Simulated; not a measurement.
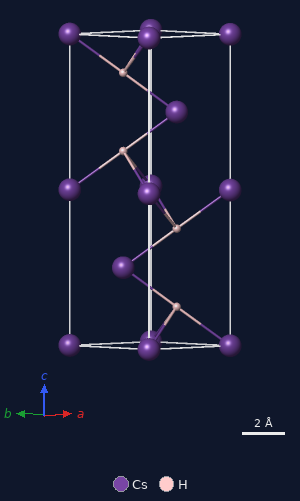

Normal modes of a crystal of CsH (a generated structure), space group P6₃/mmc (No. 194), at the zone centre. The picture is a ball-and-stick view of the cell of the calculation, seen from a free direction.

Theory: DFT PBE, scalar-relativistic, plane waves, PAW. Settings: plane-wave cutoff 420 eV; k-point mesh 6 × 6 × 2; occupations fixed; no spin polarisation.

Frequencies are those without the non-analytic (LO–TO) term.

Q: List the optical modes.

A: The calculation's cell holds 8 atoms, so there are 21 optical modes, in 14 levels. The optical modes span 2E₂u + 2E₂g + 2E₁u + 2B₁g + 2B₂u + 2A₂u + E₁g + A₁g. No level is unstable.

| level | symmetry | frequency (cm⁻¹) | activity |
| --- | --- | --- | --- |
| 1 | E₂u | 24 | silent |
| 2 | E₂g | 29 | Raman-active |
| 3 | E₁u | 37 | infrared-active |
| 4 | B₁g | 47 | silent |
| 5 | B₂u | 48 | silent |
| 6 | A₂u | 66 | infrared-active |
| 7 | E₂u | 361 | silent |
| 8 | A₂u | 369 | infrared-active |
| 9 | E₁u | 383 | infrared-active |
| 10 | E₁g | 412 | Raman-active |
| 11 | E₂g | 429 | Raman-active |
| 12 | B₁g | 675 | silent |
| 13 | B₂u | 680 | silent |
| 14 | A₁g | 684 | Raman-active |

The modes drawn as arrows (one member of each degenerate set), 6 of the levels:

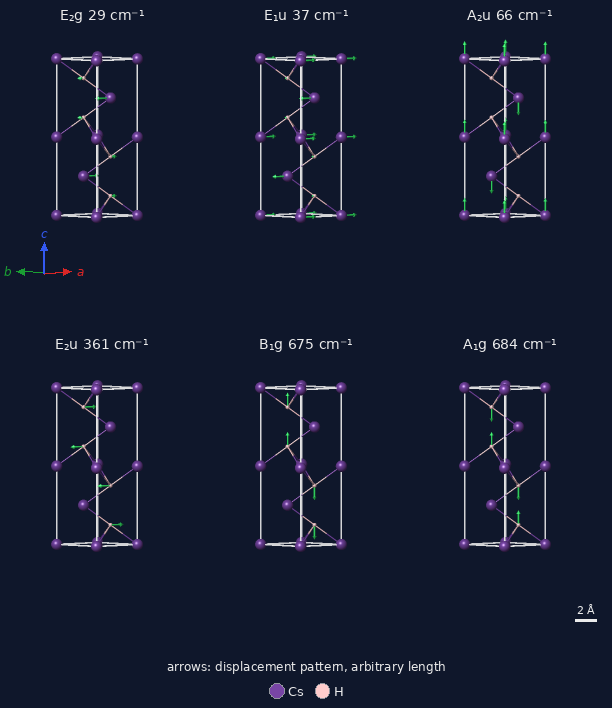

The PBE phonon run behind this took 8.5 min (wall time) on one thread of Intel Xeon Platinum 8259CL (Skylake/Cascade Lake), with a peak memory of 1.4 GiB. Command: `dft run input.yaml --threads 1 --pin off --max-ram 2048MiB --backend cpu --events-out ev --progress --plain --runs-dir out`. The host was shared, and the program was a development build.
